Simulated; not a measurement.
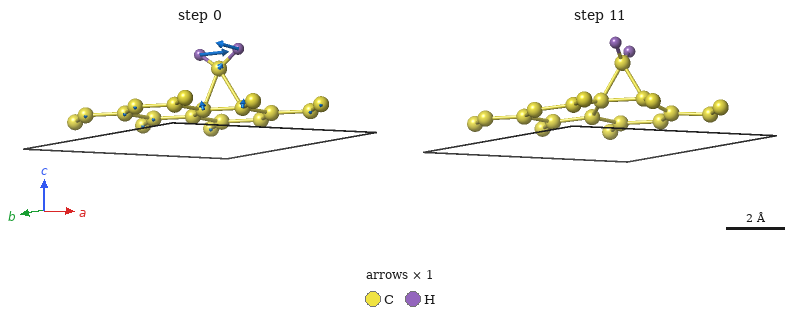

The structure of a slab of composition H2C19 before (left) and after (right) a relaxation, at one scale. The blue arrows give the displacements, at their true length.

Style: ball-and-stick. Shown: the cell of the calculation, outlined in the plane, without the vacuum (origin shifted), from a free direction.

It is CH2 on graphene monolayer, set down by a guess. The run was meant to prepare an end point of a later path (molecule hop) calculation, from a guessed geometry; whether the relaxed structure still is that end point isn't judged here.

Computed with an electronic-structure code, DFT PBE-D3(BJ), scalar-relativistic, plane waves, PAW. Set-up: plane-wave cutoff 420 eV; k-point mesh 2 × 2 × 1; occupations gaussian; smearing width 0.02 eV; no spin polarisation; atoms relaxed in a fixed cell; force threshold 0.03 eV/Å; at most 60 steps.

Summarise the run.

Answer. The largest move relative to the structure's centre is that of an H atom, 1.05 Å at 82° to the normal (+c side). Largest moves by element: H 1.05 Å, C 0.34 Å. The lattice vectors keep their values. Among the contacts that change: C–C 1.715 → 1.516 Å, C–C 1.424 → 1.542 Å, C–C 1.424 → 1.468 Å, C–C 1.560 → 1.516 Å. Among the angles between lasting bonds that change: C–C–H 152.3° → 116.6°, C–C–H 93.4° → 116.6°, C–C–H 137.9° → 116.6°. After 10 accepted moves (11 points after the start) the energy has fallen by 3.032 eV per cell of the calculation. Largest force component: 2.9 eV/Å at the start, 0.0044 eV/Å at the end. 1 step only repeated the SCF at the same geometry.

Limits of the set-up: the periodic images lie only 7.4 Å apart, so the values are limited by the cell's size.

Cost: the PBE-D3(BJ) relaxation behind this (21 atoms in its input) took 41 s of wall time on one thread (processor not recorded). Command: `dft run input.yaml --threads 1 --pin off --max-ram 3072MiB --backend cpu --events-out ev --progress --plain --runs-dir out`. The program was a development build.
